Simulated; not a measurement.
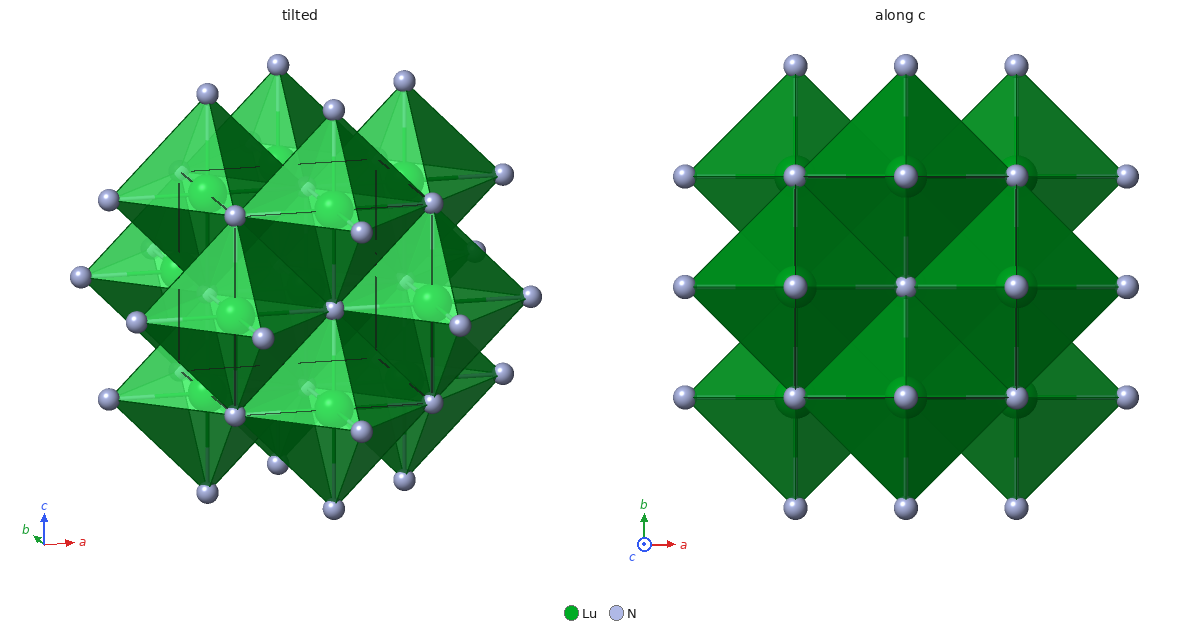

The figure gives a polyhedral picture of the atoms, viewed slightly off an axis and along the c axis. The edges of the conventional unit cell are marked. Some atoms of the next cells are drawn as well.

LuN, rock salt (NaCl type), space group Fm-3m (No. 225), a = 4.762 Å, b = 4.762 Å, c = 4.762 Å, α = 90.00°, β = 90.00°, γ = 90.00°. The cell started as a structure type known for this compound. Earlier steps of the study may have refined or changed the cell and positions. It went into a calculation with the program.

This one geometry was computed with an electronic-structure code (DFT, plane waves, PAW) at five levels of theory: r2SCAN, PBE, PBE with spin-orbit coupling, PBEsol and LDA.

Which level gives the highest pressure at this volume, and what does that say about its equilibrium volume?

Highest: PBE (0.0 GPa), which points to the largest equilibrium volume. Lowest, with the smallest volume: LDA (-11.6 GPa). Levels within 0.5 GPa of each other can't be told apart.

How does the band gap change with the level of theory?

PBE: a metal; PBE with spin-orbit coupling: a metal; PBEsol: a metal; LDA: a metal; r2SCAN: a gap of 0.26 eV on the k-mesh.

Collect the results in a table.

| level | cutoff (eV) | k-mesh of the run's cell | gap (eV) | pressure (GPa) |
| --- | --- | --- | --- | --- |
| r2SCAN | 500 | 12×12×12 | 0.26 | -2.9 |
| PBE | 420 | 12×12×12 | metal | 0.0 |
| PBE with spin-orbit coupling | 420 | 12×12×12 | metal | -0.5 |
| PBEsol | 420 | 12×12×12 | metal | -6.5 |
| LDA | 420 | 12×12×12 | metal | -11.6 |

Gaps are taken on the k-mesh or band path of each run.

Wall times with 2 atoms in the input: PBE single point, 0.73 s; LDA single point, 1 s; PBEsol single point, 1.2 s; r2SCAN single point, 2.3 s; PBE single point with spin-orbit coupling, 6.2 s. They ran on 2 threads of Intel Xeon 6975P-C (Granite Rapids). Launch command: `dft run input.yaml --threads 2 --pin off --max-ram 3072MiB --backend cpu --events-out ev --progress --plain --runs-dir out`. Each time covers all that its run computed. The hosts were shared, and the program was a development build.
